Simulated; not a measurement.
A structure file:

```
Y Rh Ge
1.0
     4.09146    0.00000    0.00000
     0.00000    4.09146    0.00000
     0.00000    0.00000   10.26465
Y Rh Ge
2 4 4
Cartesian
  0.0000 0.0000 0.0000
  2.0457 2.0457 5.1323
  0.0000 2.0457 2.5662
  2.0457 0.0000 2.5662
  2.0457 0.0000 7.6985
  0.0000 2.0457 7.6985
  0.0000 0.0000 3.8849
  2.0457 2.0457 1.2474
  2.0457 2.0457 9.0172
  0.0000 0.0000 6.3798
```

> What would you see if this were drawn?

It has the composition YGe2Rh2. The symmetry is that of I4/mmm (No. 139), on a body-centred tetragonal lattice. Prototype: ThCr₂Si₂ type. Cell content 2 Y, 4 Ge, 4 Rh; Z = 2. Around each Y lie ten Ge and eight Rh (3.15 to 3.88 Å to Ge, 3.28 Å to Rh). The Ge atoms are each bonded to five Y, four Rh and one Ge (3.15 to 3.88 Å to Y, 2.43 Å to Rh, 2.49 Å to Ge). Some metal-metal contacts may not be counted. The bonds build a three-dimensional framework.

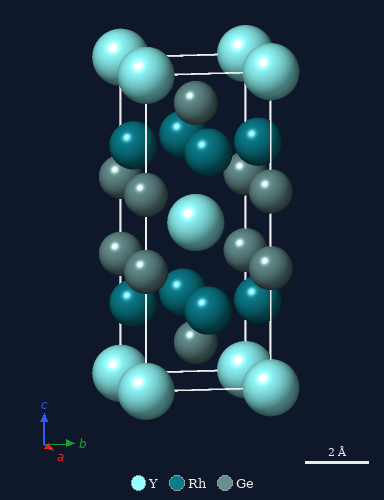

View slightly off an axis, drawn as a spheres-only model. The wireframe shows the conventional unit cell.

The structure comes from a structure type known for this compound. Earlier steps of the study may have refined or changed the cell and positions. The program was used for an electronic-structure calculation on it.

Run time: the r2SCAN single point behind this (5 atoms in its input) needed 3.3 min (wall time) on 8 threads of Intel Xeon 6975P-C (Granite Rapids), with a peak memory of 1.9 GiB. Launch command: `dft run input.yaml --threads 8 --pin off --max-ram 15360MiB --backend cpu --events-out ev --progress --plain --runs-dir out`. The host was shared with other jobs. The program was a development build.
